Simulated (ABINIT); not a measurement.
# Sb (P4_332) in ABINIT: single point with LDA-PZ

Aim: the single point of Sb with LDA-PZ.

Program: ABINIT 10.8.3 (patched build). These are calculated values, not measurements. Logs are shortened: lines on timing, memory, paths and dates and some standing lists are left out, and cuts for length are marked. The log counts tension as positive stress, the text compression.

### Step 1. The crystal as given

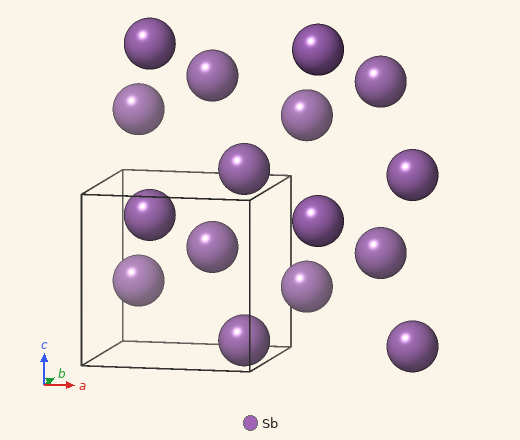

The structure, seen slightly off an axis (antimony purple).

The cell was built by a generator and needn't be a form met in nature.

### Step 2. Single point, LDA-PZ

Contents of run.abi:

```
# Pseudopotentials
pp_dirpath "./"
pseudos "Sb.LDA_PW-JTH.xml"

# Structure
acell 3*1.0
rprim
     9.6599586956     0.0000000000     0.0000000000
     0.0000000000     9.6599586956     0.0000000000
     0.0000000000     0.0000000000     9.6599586956
ntypat 1
znucl 51
natom 4
typat 1 1 1 1
xred
     0.6250000000     0.6250000000     0.6250000000
     0.8750000000     0.3750000000     0.1250000000
     0.1250000000     0.8750000000     0.3750000000
     0.3750000000     0.1250000000     0.8750000000

# Plane-wave basis
ecut 8.0
pawecutdg 16.0

# k points
kptopt 1
ngkpt 4 4 4
nshiftk 1
shiftk 0.0 0.0 0.0

# Exchange and correlation
ixc 2

# Bands and occupations
nband 36
occopt 3
tsmear 0.00183747

# SCF cycle
nstep 100
tolvrs 1.0e-9

# Output
iomode 3
prtwf 0
prtden 0
prteig 0
prtebands 0
```

Potentials or basis: JTH PAW LDA v2.0.

On the command line:

```
$ abinit run.abi > log 2>&1
```

run.abo:

```text
.Version 10.8.3 of ABINIT
 Symmetries : space group P4_3 3 2 (#212); Bravais cP (primitive cubic)
================================================================================
 Values of the parameters that define the memory need of the present run
     intxc =       0    ionmov =       0      iscf =      17    lmnmax =      18
     lnmax =       6     mgfft =      27  mpssoang =       3    mqgrid =    3001
     natom =       4  nloc_mem =       2    nspden =       1   nspinor =       1
    nsppol =       1      nsym =      24    n1xccc =       1    ntypat =       1
    occopt =       3   xclevel =       1
       mpw =         988          nfft =       19683          nkpt =          10
 PAW method is used; the additional fine FFT grid is defined by:
   mgfftf=        36    nfftf =     46656
================================================================================
================================================================================

--------------------------------------------------------------------------------
------------- Echo of variables that govern the present computation ------------
--------------------------------------------------------------------------------
 -outvars: echo values of preprocessed input variables --------
            acell      1.0000000000E+00  1.0000000000E+00  1.0000000000E+00 Bohr
              amu      1.21753000E+02
             ecut      8.00000000E+00 Hartree
              ixc           2
         kptrlatt        4    0    0      0    4    0      0    0    4
          kptrlen      3.86398348E+01
            natom           4
            nband          36
            ngfft          27      27      27
          ngfftdg          36      36      36
             nkpt          10
            nstep         100
             nsym          24
           ntypat           1
           occopt           3
        pawecutdg      1.60000000E+01 Hartree
           prtden           0
        prtebands           0
           prteig           0
            prtwf           0
            rprim      9.6599586956E+00  0.0000000000E+00  0.0000000000E+00
                       0.0000000000E+00  9.6599586956E+00  0.0000000000E+00
                       0.0000000000E+00  0.0000000000E+00  9.6599586956E+00
          spgroup         212
           tolvrs      1.00000000E-09
           tsmear      1.83747000E-03 Hartree
            typat      1  1  1  1
           useylm           1
           xangst      3.1948937478E+00  3.1948937478E+00  3.1948937478E+00
                       4.4728512469E+00  1.9169362487E+00  6.3897874956E-01
                       6.3897874956E-01  4.4728512469E+00  1.9169362487E+00
                       1.9169362487E+00  6.3897874956E-01  4.4728512469E+00
            xcart      6.0374741847E+00  6.0374741847E+00  6.0374741847E+00
                       8.4524638587E+00  3.6224845109E+00  1.2074948370E+00
[... 158 lines left out ...]
 length scales=  1.000000000000  1.000000000000  1.000000000000 bohr
              =  0.529177210544  0.529177210544  0.529177210544 angstroms
 Fermi (or HOMO) energy (hartree) =   0.20439   Average Vxc (hartree)=  -0.32952
 Eigenvalues (hartree) for nkpt=  10  k points:
 kpt#   1, nband= 36, wtk=  0.01563, kpt=  0.0000  0.0000  0.0000 (reduced coord)
  -0.85599   -0.85599   -0.85599   -0.85371   -0.85371   -0.85371   -0.85362   -0.85353
  -0.85353   -0.85353   -0.85289   -0.85289   -0.85152   -0.85152   -0.85152   -0.85096
  -0.85096   -0.85096   -0.85074   -0.85074   -0.24133   -0.09820   -0.09820   -0.09820
   0.10751    0.10751    0.10751    0.13561    0.13561    0.13561    0.22419    0.22419
   0.26636    0.26636    0.26636    0.37277
      occupation numbers for kpt#   1
   2.00000    2.00000    2.00000    2.00000    2.00000    2.00000    2.00000    2.00000
   2.00000    2.00000    2.00000    2.00000    2.00000    2.00000    2.00000    2.00000
   2.00000    2.00000    2.00000    2.00000    2.00000    2.00000    2.00000    2.00000
   2.00000    2.00000    2.00000    2.00000    2.00000    2.00000    0.00004    0.00004
   0.00000    0.00000    0.00000    0.00000
 prteigrs : prtvol=0 or 1, do not print more k-points.

--- !EnergyTerms
iteration_state     : {dtset: 1, }
comment             : Components of total free energy in Hartree
kinetic             :  1.62736472123522E+01
hartree             :  1.02077626410246E+02
xc                  : -9.35609424591624E+00
Ewald energy        : -2.06335516004498E+02
psp_core            :  6.30116204602900E+00
local_psp           : -3.06157996926987E+02
PAW spherical_terms :  6.61506388586301E+01
internal            : -3.31046532650143E+02
'-kT*entropy'       : -1.42165015700953E-03
total_energy        : -3.31047954300300E+02
total_energy_eV     : -9.00827375040734E+03
...

--- !EnergyTermsDC
iteration_state     : {dtset: 1, }
comment             : '"Double-counting" decomposition of free energy'
band_energy         : -3.38089123238157E+01
Ewald energy        : -2.06335516004498E+02
psp_core            :  6.30116204602900E+00
xc_dc               : -1.00803839869004E+02
PAW spherical_terms :  3.60056669679941E+00
internal            : -3.31046539454489E+02
'-kT*entropy'       : -1.42165015700953E-03
total_energy_dc     : -3.31047961104646E+02
total_energy_dc_eV  : -9.00827393556301E+03
...

--- !EnergyTermsWithPAWCore
iteration_state     : {dtset: 1, }
comment             : 'Components of total free energy, including PAW core contributions'
Total energy        : -2.59044760480243E+04
Total energy DC     : -2.59044760548286E+04
Total energy (eV)   : -7.04896703242552E+05
Total energy DC (eV): -7.04896703427707E+05
...

 Cartesian components of stress tensor (hartree/bohr^3)
  sigma(1 1)=  1.43755013E-04  sigma(3 2)=  0.00000000E+00
  sigma(2 2)=  1.43755013E-04  sigma(3 1)=  0.00000000E+00
  sigma(3 3)=  1.43755013E-04  sigma(2 1)=  0.00000000E+00

-Cartesian components of stress tensor (GPa)         [Pressure= -4.2294E+00 GPa]
- sigma(1 1)=  4.22941851E+00  sigma(3 2)=  0.00000000E+00
- sigma(2 2)=  4.22941851E+00  sigma(3 1)=  0.00000000E+00
- sigma(3 3)=  4.22941851E+00  sigma(2 1)=  0.00000000E+00

== END DATASET(S) ==============================================================
================================================================================

 -outvars: echo values of variables after computation  --------
            acell      1.0000000000E+00  1.0000000000E+00  1.0000000000E+00 Bohr
           etotal     -3.3104796110E+02
            fcart      2.7220989588E-32 -3.6748335944E-31  6.8052473970E-32
                      -2.9943088547E-31 -2.5859940109E-31  1.3610494794E-32
                       2.7220989588E-32 -4.0831484382E-32  2.3137841150E-31
                       2.4498890629E-31  6.6691424491E-31 -3.1304138026E-31
            rprim      9.6599586956E+00  0.0000000000E+00  0.0000000000E+00
                       0.0000000000E+00  9.6599586956E+00  0.0000000000E+00
                       0.0000000000E+00  0.0000000000E+00  9.6599586956E+00
           strten      1.4375501321E-04  1.4375501321E-04  1.4375501321E-04
                       0.0000000000E+00  0.0000000000E+00  0.0000000000E+00
           xangst      3.1948937478E+00  3.1948937478E+00  3.1948937478E+00
                       4.4728512469E+00  1.9169362487E+00  6.3897874956E-01
                       6.3897874956E-01  4.4728512469E+00  1.9169362487E+00
                       1.9169362487E+00  6.3897874956E-01  4.4728512469E+00
             xred      6.2500000000E-01  6.2500000000E-01  6.2500000000E-01
                       8.7500000000E-01  3.7500000000E-01  1.2500000000E-01
                       1.2500000000E-01  8.7500000000E-01  3.7500000000E-01
                       3.7500000000E-01  1.2500000000E-01  8.7500000000E-01
 Calculation completed.
```

It took 11 s on 1 thread of Arm Neoverse V1, shared host; peak memory 0.07 GiB.

Results:

```yaml
Free_energy: -9008.2739 eV
Band_gap_on_the_k_mesh: none (metal or under the smearing width)
Valence_electrons_inside_the_program's_atomic_spheres: Sb 12.41 (radii [1.2705] Å)
```

Caveat: the cutoff is too short for stress, so the log's stress isn't used. The run has no spin-orbit coupling, so splittings on Sb are missing.
